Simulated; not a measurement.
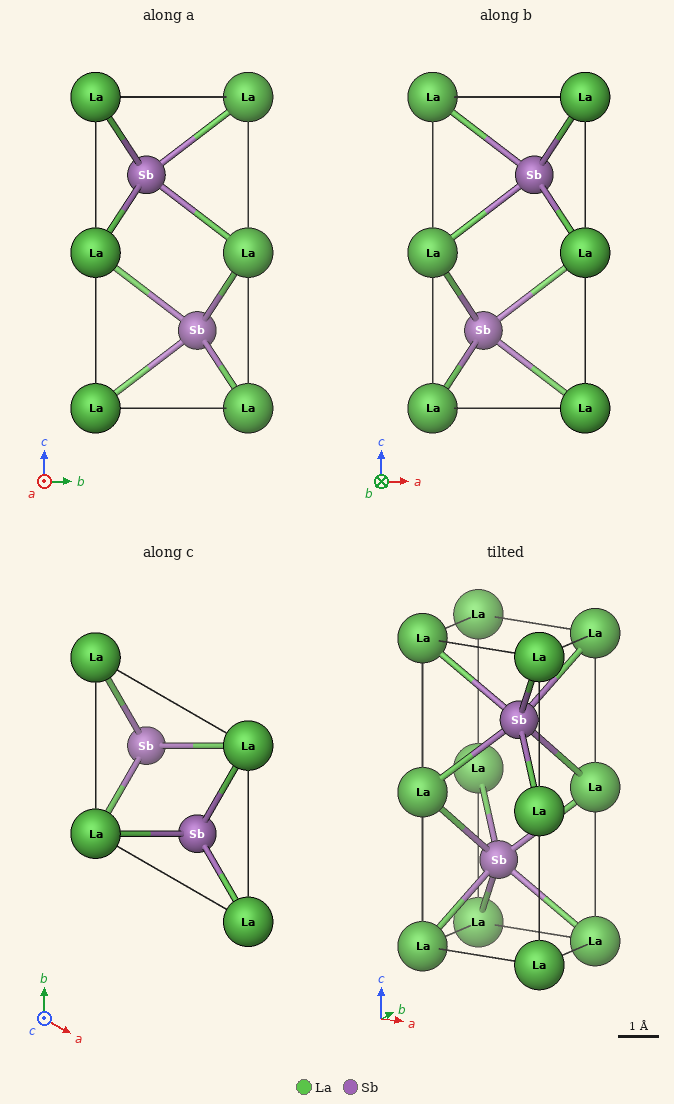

The crystal in a ball-and-stick representation, seen along the a axis, along the b axis, along the c axis and slightly off an axis. The wireframe shows the conventional unit cell.

Lattice parameters: a = 4.5034 Å, b = 4.5034 Å, c = 7.9539 Å, α = 90.000°, β = 90.000°, γ = 120.000°.

Q: Write down what is shown as a CIF with its space group and independent sites.

A:
```cif
data_structure
_symmetry_space_group_name_H-M 'P 63/m m c'
_symmetry_Int_Tables_number 194
_cell_length_a 4.5034
_cell_length_b 4.5034
_cell_length_c 7.9539
_cell_angle_alpha 90.000
_cell_angle_beta 90.000
_cell_angle_gamma 120.000
_cell_volume 139.70
loop_
_atom_site_label
_atom_site_type_symbol
_atom_site_symmetry_multiplicity
_atom_site_Wyckoff_symbol
_atom_site_fract_x
_atom_site_fract_y
_atom_site_fract_z
_atom_site_occupancy
La1 La 2 a 0.0000 0.0000 0.0000 1
Sb1 Sb 2 c 0.3333 0.6667 0.2500 1
```

The initial geometry was a structure type filled with these elements by a generator (whether the compound takes this form wasn't checked). The cell was then strained or its atoms displaced on purpose. It was relaxed at fixed volume with the program, DFT PBE, scalar-relativistic, plane waves, PAW.

Timing: the PBE fixed-volume relaxation behind this (4 atoms in its input) took 11 s of wall time on 2 threads of Arm Neoverse V2, with a peak memory of 0.48 GiB. Command: `dft run input.yaml --threads 2 --pin off --max-ram 2662MiB --backend cpu --events-out ev --progress --plain --runs-dir out`. The host was shared, so the time is rough. The program was a development build.
